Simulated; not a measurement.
```
W S
1.0
     4.68259    0.00000    0.00000
     0.00000    4.68259    0.00000
     0.00000    0.00000    4.68259
W S
1 3
Cartesian
  0.0000 0.0000 0.0000
  0.0000 2.3413 0.0000
  2.3413 0.0000 0.0000
  0.0000 0.0000 2.3413
```

Space group Pm-3m; a structure generated by program, which may or may not match a known phase.

Method: DFT PBE, scalar-relativistic, plane waves, PAW.

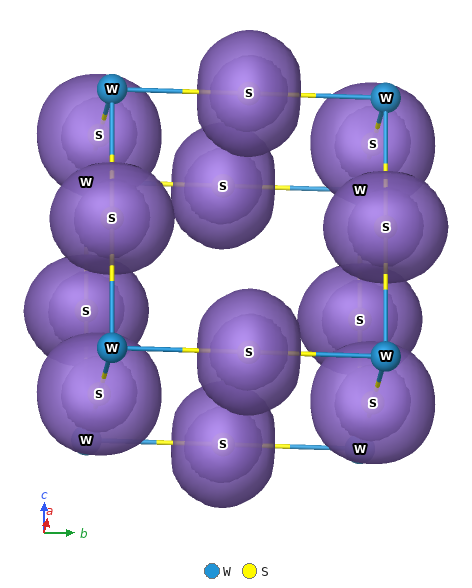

WS$_{3}$. Isosurface of the ELF at 0.8 (purple), seen at an oblique angle. Core shells and regions of very low density are left out. Sticks mark near contacts.

Q: Identify the bonds, lone pairs and shells in this picture.

A: The ELF exceeds this value in three regions wrapped around S (the valence shell of each), counted in one cell of 4 atoms. Any copies at cell faces, edges or corners count once. Along the contacts the grid gives the following. W–S (2.34 Å): the ELF peaks at about 0.85 in the valence shell of S, 0.8 Å from its nucleus, and is about 0.40 at the midpoint.

Q: Does the calculation make it a metal, or give it a gap?

A: It has no gap at the Fermi level in this calculation; for some compounds with open d or f shells that is a failure of the functional, or of the magnetic order tried, and not a property.

Time and hardware: the PBE cell relaxation behind this (4 atoms in its input) took 15 s of wall time on one thread of Intel Xeon Platinum 8375C (Ice Lake), with a peak memory of 0.45 GiB. The command was `dft run input.yaml --threads 1 --pin off --max-ram 2048MiB --backend cpu --events-out ev --progress --plain --runs-dir out`. The host was shared with other jobs. The program was a development build.
